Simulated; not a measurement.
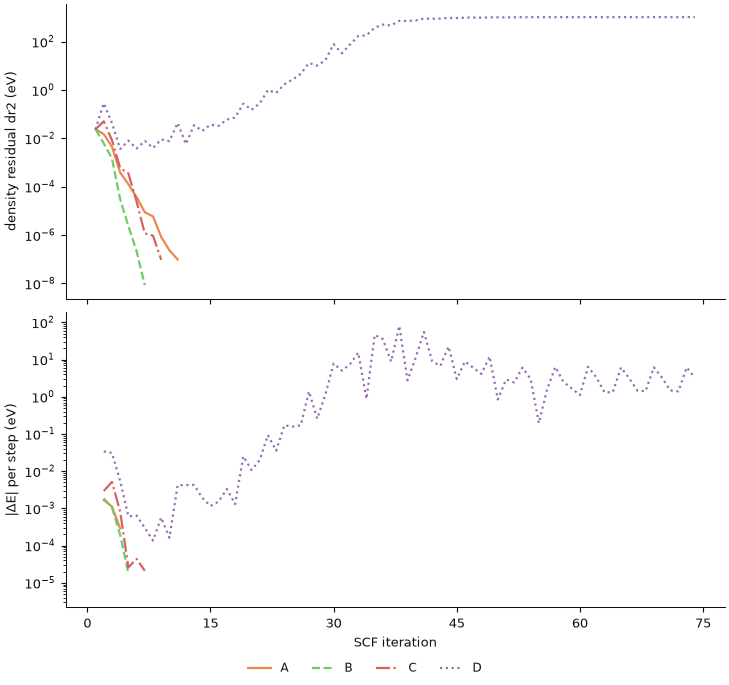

Convergence of one system under several settings.
System: Zr2Al (P1, 6 atoms in the cell; far from its equilibrium volume).
Method: DFT, PBE, PAW, plane waves, scalar-relativistic; cutoff 420 eV, 5×5×5 k-mesh, Fermi–Dirac smearing of 0.1 eV.
All start from atomic densities corrected by a trained network.

A: Broyden, beta 0.3, history 3, no preconditioner
B: default SCF settings
C: Anderson, beta 0.5, history 12, no preconditioner
D: Broyden, beta 1.0, history 2, no preconditioner

How did each run end?

Run B converged in 7 iterations. Run C converged in 9 iterations. Run A converged in 11 iterations. Run D was cut off by the time limit at iteration 74 (divergence).

Which is quickest by iteration count?

Run B (default SCF settings), with 7 against 9 for the next.

The converged runs agree in energy within 1 meV per atom.

Timing: 4 timed runs behind this (inputs of 6 atoms; 1 unconverged or failed) lasted 10 s to 5.1 min of wall time each, on 2 threads of Arm Neoverse V2. The hosts were shared, so the times are rough. The program was a development build.
